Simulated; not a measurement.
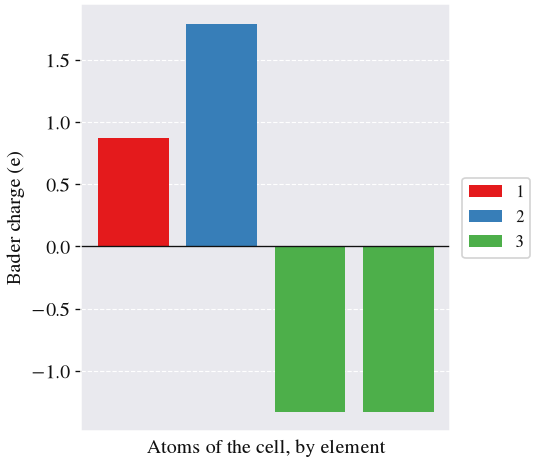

Bader charges of the atoms (positive: electrons lost).

Structure: NaNbO₂ (defect cell), 4 atoms in the cell; a = 3.94 Å, b = 3.87 Å, c = 3.92 Å, α = 91.20°, β = 90.40°, γ = 90.20°.

Computed with an electronic-structure code: DFT with r2SCAN, PAW plane waves, spin-orbit coupling, U = 1.84 eV, J = 0.59 eV on Nb d, 5×5×5 k mesh, 500 eV cutoff.

> Which number is which element?

1 is Na; 2 is Nb; 3 is O. The Bader charges are Nb +1.79 e, Na +0.87 e and O −1.33 e.

The run is magnetic, with a net spin moment of 0.8 μB a cell, so time reversal doesn't pair the spinor levels. The atoms aren't at rest in this cell (largest force 2.3 eV/Å), so the relaxed material can differ.

Cost: the run behind this (4 atoms in its input) took 3 min of wall time on 2 threads (processor not recorded). The program was a development build.
